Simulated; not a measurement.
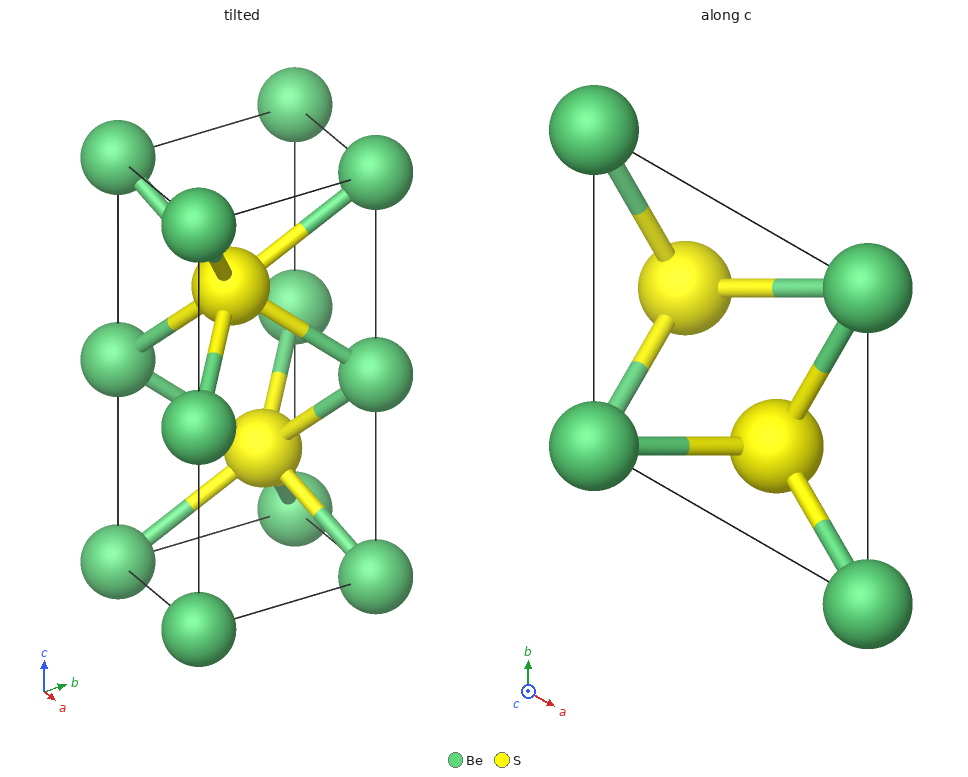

The image is a ball-and-stick drawing of a crystal, viewed slightly off an axis and along the c axis. Atoms at the boundary of the conventional unit cell (the box) are drawn once for each face, edge or corner they touch.

BeS, nickel arsenide (NiAs) type, space group P6_3/mmc (No. 194), a = 3.300 Å, b = 3.300 Å, c = 5.255 Å, α = 90.00°, β = 90.00°, γ = 120.00°. Its origin is a structure type filled with these elements by a generator (whether the compound takes this form wasn't checked). Earlier steps of the study, as a rule a relaxation of our own, may have changed the cell and positions, so they can lie some per cent off the listed ones. An electronic-structure calculation with the program was run on it.

This one geometry was computed with an electronic-structure code (DFT, plane waves, PAW) at six levels of theory: r2SCAN0, LC-wPBE, PBE, HSE06, PBE0 and r2SCAN. It was relaxed beforehand with r2SCAN.

**Which level gives the highest pressure at this volume, and what does that say about its equilibrium volume?**

Highest: PBE (-0.1 GPa) and r2SCAN (0.0 GPa), which points to the largest equilibrium volume. Lowest, with the smallest volume: LC-wPBE (-3.1 GPa). Levels within 0.5 GPa of each other can't be told apart.

**How does the band gap change with the level of theory?**

PBE: a gap of 1.46 eV, indirect; r2SCAN: a gap of 1.81 eV, indirect; HSE06: a gap of 2.26 eV, indirect; PBE0: a gap of 2.98 eV, indirect; r2SCAN0: a gap of 3.22 eV, indirect; LC-wPBE: a gap of 7.09 eV, indirect.

**Collect the results in a table.**

| level | cutoff (eV) | k-mesh of the run's cell | gap (eV) | pressure (GPa) |
| --- | --- | --- | --- | --- |
| r2SCAN0 | 500 | 6×6×4 | 3.22 | -1.1 |
| LC-wPBE | 420 | 6×6×4 | 7.09 | -3.1 |
| PBE | 420 | 12×12×6 | 1.46 | -0.1 |
| HSE06 | 420 | 6×6×4 | 2.26 | -1.8 |
| PBE0 | 420 | 6×6×4 | 2.98 | -1.7 |
| r2SCAN | 500 | 12×12×6 | 1.81 | 0.0 |

Gaps are taken on the k-mesh, the band path or extra points of each run.

Wall time of the runs with 4 atoms in the input: PBE band structure, 2.3 s; r2SCAN single point, 4.6 s; LC-wPBE single point, 20 s; PBE0 single point, 35 s; HSE06 single point, 36 s; r2SCAN0 single point, 48 s. They ran on 2 threads of Arm Neoverse V1. Launch command: `dft run input.yaml --threads 2 --pin off --max-ram 2211MiB --backend cpu --events-out ev --progress --plain --runs-dir out`. This isn't a like-for-like benchmark. The hosts were shared, and the program was a development build.
